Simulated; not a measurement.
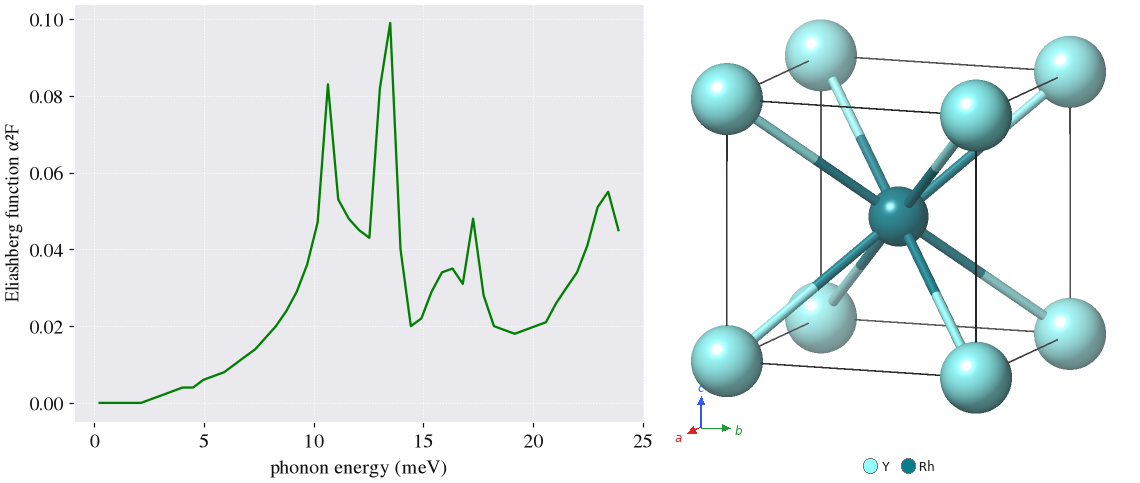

Figure. Eliashberg function α²F against phonon energy for YRh, space group Pm-3m (No. 221) (cell built by us, not taken from a database). The cell is drawn beside the plot.

The strongest peak lies near 13.5 meV, with others near 10.7, 17.3 and 23.4 meV; the spectrum ends near 24.1 meV.

Computed with an electronic-structure code: plane-wave density functional theory, PAW datasets, Methfessel-Paxton smearing 0.2 eV: Eliashberg function alpha2F from a displaced supercell, averaged over each step of the axis. Level: PBE, no spin polarisation.

- PAW set: soft_2
- wave cutoff: 420 eV
- k mesh: 10×10×10
- supercell: (2, 2, 2)
- fine mesh: 20×20×20

Starting cell:
```
CELL_PARAMETERS angstrom
3.43250 0.00000 0.00000
0.00000 3.43250 0.00000
0.00000 0.00000 3.43250
ATOMIC_POSITIONS crystal
Y 0.00000 0.00000 0.00000
Rh 0.50000 0.50000 0.50000
```

Caveats: not converged in the fine mesh; small supercell, couplings not converged in it.

Timing: the PBE phonon run behind this took 12 s on 8 threads of AMD EPYC 9R45 (Zen 5), with a peak memory of 2.3 GiB. The host was shared, so the time is rough. The program was a development build.
